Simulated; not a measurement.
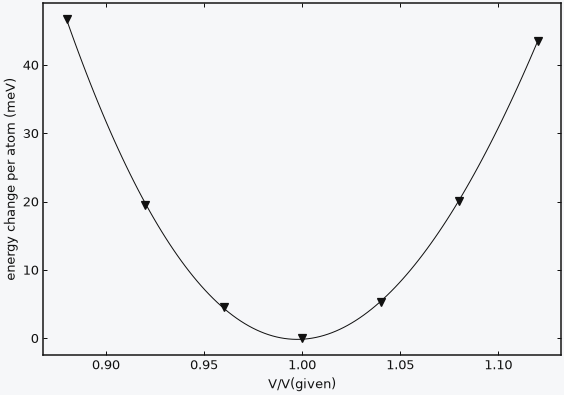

The plot gives the computed energy change per atom against V/V(given) for Hf, space group Fd-3m (No. 227).

Starting cell:
```yaml
crystal:
  lattice:
    - [0.00000, 3.27553, 3.27553]
    - [3.27553, 0.00000, 3.27553]
    - [3.27553, 3.27553, 0.00000]
  atoms:
    - { symbol: Hf, position: [0.12500, 0.12500, 0.12500] }
    - { symbol: Hf, position: [0.87500, 0.87500, 0.87500] }
```

Calculation: plane-wave DFT, scalar-relativistic PAW made under PBE with cores redone for the functional, no dispersion; the given relaxed cell is scaled uniformly, energy at zero smearing counts from the unscaled cell, pressure at the given Fermi-Dirac smearing is positive in compression. Level: PBE, no spin polarisation.

- wave cutoff: 420 eV
- smearing width: 0.1 eV
- k mesh: 9×9×9

V(given) is 35.14 Å³/atom.

From this curve and the settings, what does the calculation give for the pressure at the same points?

The pressure falls from 4.15 GPa at V/V(given) 0.88 to −3.02 GPa at 1.12, and changes sign near 1.00.

| V/V(given) | pressure (GPa) |
| --- | --- |
| 0.88 | 4.15 |
| 0.92 | 2.58 |
| 0.96 | 1.23 |
| 1.00 | 0.01 |
| 1.04 | −1.10 |
| 1.08 | −2.12 |
| 1.12 | −3.02 |

Cost: 7 timed runs behind this (PBE equation of state; inputs of 2 atoms) took 5.5 to 6.9 s of wall time each (median 5.8 s), on one thread of Intel Xeon Platinum 8259CL (Skylake/Cascade Lake). Launch command: `dft run input.yaml --threads 1 --pin off --max-ram 3584MiB --backend cpu --events-out ev --progress --plain --runs-dir out`. The hosts were shared, and the program was a development build.
